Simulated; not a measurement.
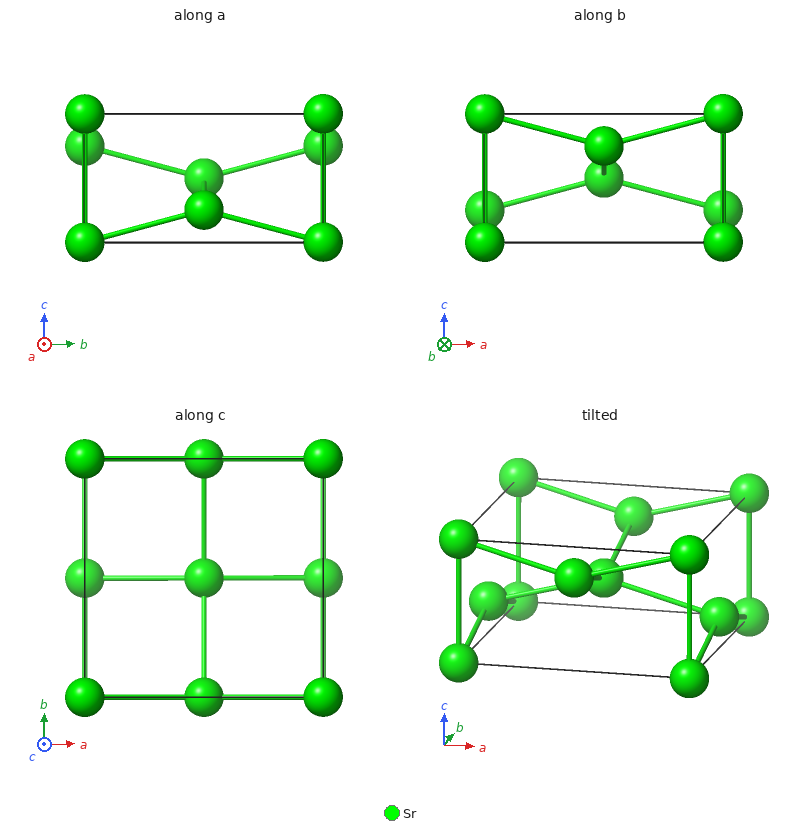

The structure above is drawn in ball-and-stick style and viewed along the a axis, along the b axis, along the c axis and slightly off an axis. The frame is the drawn cell (a repeat of the simulation cell); atoms at its boundary are shown with their periodic copies.

Lattice parameters: a = 7.4669 Å, b = 7.4669 Å, c = 4.0189 Å, α = 89.949°, β = 89.949°, γ = 89.956°.

**Write down what is shown as a CIF in P1 with every atom of the cell.**

```cif
data_structure
_symmetry_space_group_name_H-M 'P 1'
_symmetry_Int_Tables_number 1
_cell_length_a 7.4669
_cell_length_b 7.4669
_cell_length_c 4.0189
_cell_angle_alpha 89.949
_cell_angle_beta 89.949
_cell_angle_gamma 89.956
_cell_volume 224.08
loop_
_atom_site_label
_atom_site_type_symbol
_atom_site_fract_x
_atom_site_fract_y
_atom_site_fract_z
_atom_site_occupancy
Sr1 Sr 0.0001 0.5000 0.2499 1
Sr2 Sr 0.5001 0.0000 0.7499 1
Sr3 Sr 0.0000 0.0001 0.9999 1
Sr4 Sr 0.5000 0.5001 0.4999 1
```

The cell started as a structure type filled with this element by a generator (whether the element takes this form wasn't checked). Earlier steps of the study may have refined or changed the cell and positions. It was the input of a calculation with the program.

Run time: the run behind this (2 atoms in its input) took 54 s of wall time on one thread (processor not recorded). The program was a development build.
